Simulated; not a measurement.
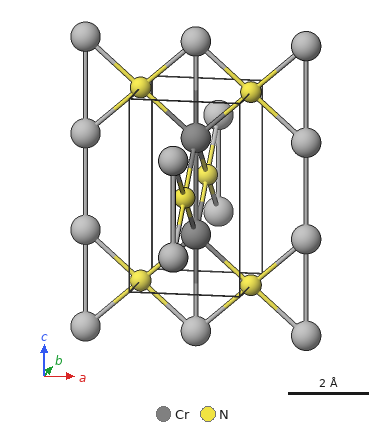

We look at a ball-and-stick model of the crystal slightly off an axis. The box is the conventional unit cell; atoms on or close to its faces, edges and corners are drawn wherever they repeat. Periodic images bonded to atoms of the box are shown as well, in fainter colours. Cell: a = 2.84 Å, b = 2.84 Å, c = 4.97 Å, α = 90.00°, β = 90.00°, γ = 90.00°.

Starting structure: a structure type filled with these elements by a generator (whether the compound takes this form wasn't checked). Earlier steps of the study may have refined or changed the cell and positions. The program was used for an electronic-structure calculation on it.

### Notes on the structure:

The material is CrN. The symmetry is that of P4_2/mmc (No. 131), on a primitive tetragonal lattice. Atoms per cell: 4 (2 Cr, 2 N). The Cr atoms are each bonded to four N and two Cr (about 1.9 Å to N, 2.5 Å to Cr). Around each N lie four Cr in a distorted square planar arrangement at about 1.9 Å. Not all metal-metal contacts are counted. The bonds build a three-dimensional framework.

Results below were computed with DFT PBE, scalar-relativistic, plane waves, PAW; the settings were 420 eV cutoff, k-points on a 16×16×10 grid, Gaussian smearing of 0.1 eV, no spin polarisation (a spin-restricted run, not always the ground state).

### What is the electronic character?

A metal: bands cross the Fermi level.

### How are the electrons shared out in a Bader analysis?

Cr +1.32 e; N -1.32 e.

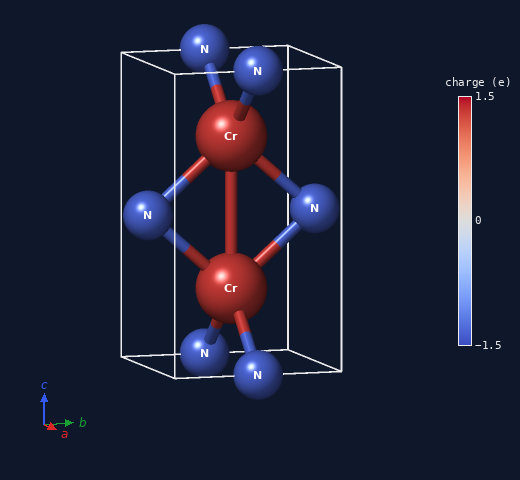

The atoms coloured by those charges. The run's cell of 4 atoms is drawn.

### Does the calculation find this structure at rest?

Yes. All forces vanish to within 0.01 eV/Å. The pressure is 0.0 GPa, close to zero.

The PBE single point behind this (4 atoms in its input) needed 98 s on one thread of Intel Xeon Platinum 8259CL (Skylake/Cascade Lake), with a peak memory of 0.64 GiB. Command: `dft run input.yaml --threads 1 --pin off --max-ram 2560MiB --backend cpu --events-out ev --progress --plain --runs-dir out`. The host was shared, so the time is rough. The program was a development build.
